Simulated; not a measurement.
# Cs2SeCl6: what the fields show

```
CELL_PARAMETERS angstrom
10.50923 0.00000 0.00000
0.00000 10.50923 0.00000
0.00000 0.00000 10.50923
ATOMIC_POSITIONS crystal
Se 0.00000 0.00000 0.00000
Se 0.50000 0.50000 0.00000
Se 0.50000 0.00000 0.50000
Se 0.00000 0.50000 0.50000
Cs 0.25000 0.25000 0.25000
Cs 0.75000 0.75000 0.25000
Cs 0.75000 0.25000 0.75000
Cs 0.25000 0.75000 0.75000
Cs 0.75000 0.25000 0.25000
Cs 0.25000 0.75000 0.25000
Cs 0.25000 0.25000 0.75000
Cs 0.75000 0.75000 0.75000
Cl 0.24500 0.00000 0.00000
Cl 0.74500 0.50000 0.00000
Cl 0.74500 0.00000 0.50000
Cl 0.24500 0.50000 0.50000
Cl 0.00000 0.24500 0.00000
Cl 0.50000 0.74500 0.00000
Cl 0.50000 0.24500 0.50000
Cl 0.00000 0.74500 0.50000
Cl 0.75500 0.00000 0.00000
Cl 0.25500 0.50000 0.00000
Cl 0.25500 0.00000 0.50000
Cl 0.75500 0.50000 0.50000
Cl 0.50000 0.25500 0.00000
Cl 0.00000 0.75500 0.00000
Cl 0.00000 0.25500 0.50000
Cl 0.50000 0.75500 0.50000
Cl 0.00000 0.00000 0.24500
Cl 0.50000 0.50000 0.24500
Cl 0.50000 0.00000 0.74500
Cl 0.00000 0.50000 0.74500
Cl 0.50000 0.00000 0.25500
Cl 0.00000 0.50000 0.25500
Cl 0.00000 0.00000 0.75500
Cl 0.50000 0.50000 0.75500
```

Space group Fm-3m; built by placing these elements on a known structure type; not relaxed (largest force 1.0 eV/Å).

The calculation used DFT, PAW plane waves, PBE.

In a PAW calculation such maps are meaningful between the atoms, not at the nuclei.

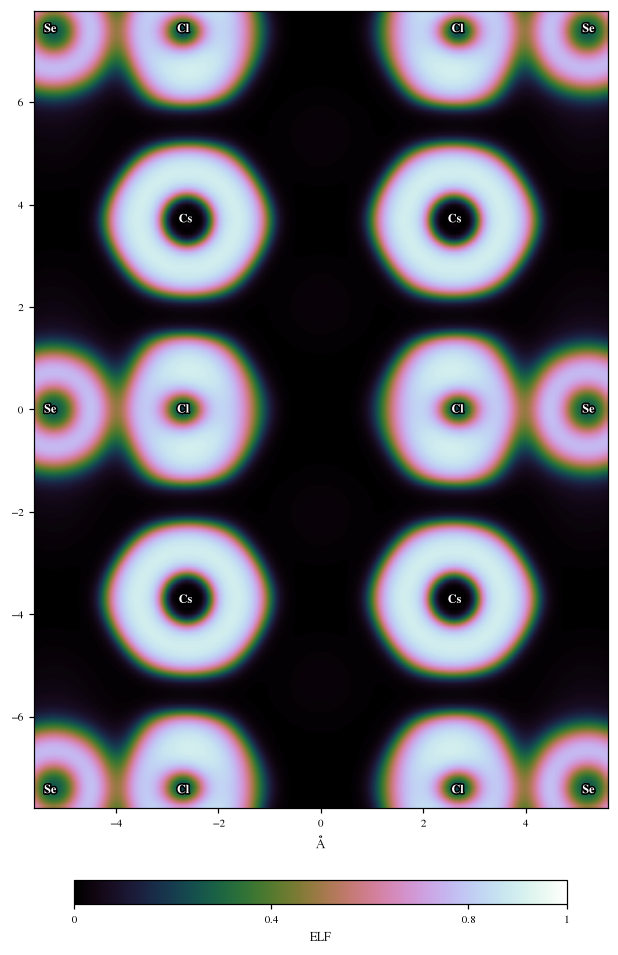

Figure 1. Electron localisation function on the (101) plane of the conventional cell.

### Describe what can be read from this map.

Atoms in the plane: Se, Cs and Cl.
Se–Cl (2.57 Å): the ELF peaks at about 0.80 in the valence shell of Cl, 0.8 Å from its nucleus, and drops to about 0.50 between the two atoms.
Cs–Cl (3.72 Å): the ELF is about 0 at the midpoint: an ionic contact with no shared pair.
The features right at Cs lie inside the PAW spheres, where the map follows smoothed inner orbitals and isn't to be read closely.

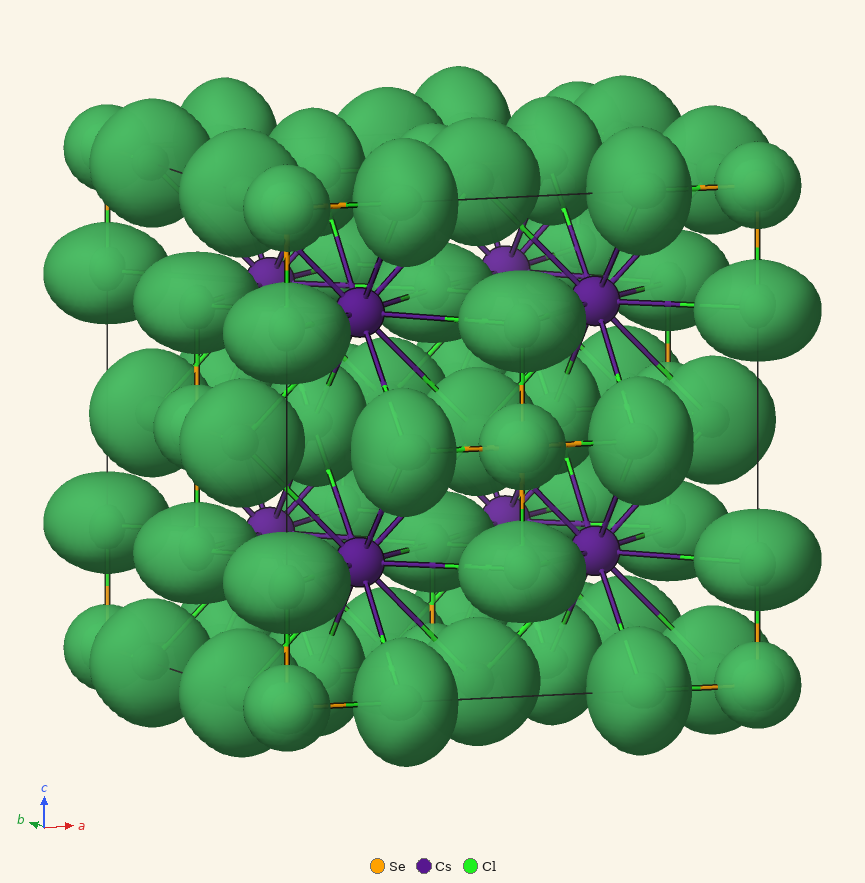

Figure 2. Isosurface of the electron localisation function at 0.7 (green), seen slightly off an axis. Core shells are left out. Sticks mark near contacts.

### Identify the bonds, lone pairs and shells in this picture.

The surface consists of 24 regions wrapped around Cl (the valence shell of each) and four regions wrapped around Se (the valence shell of each), counted in one cell of 36 atoms. Regions shared between cells count once.

### How much charge does the calculation move between the atoms?

Electrons move from Se and Cs towards Cl. Bader charges: Se +1.08, Cs +0.88 and Cl −0.47 e.

The run behind this (9 atoms in its input) took 49 s (wall time) on one thread (processor not recorded). The program was a development build.
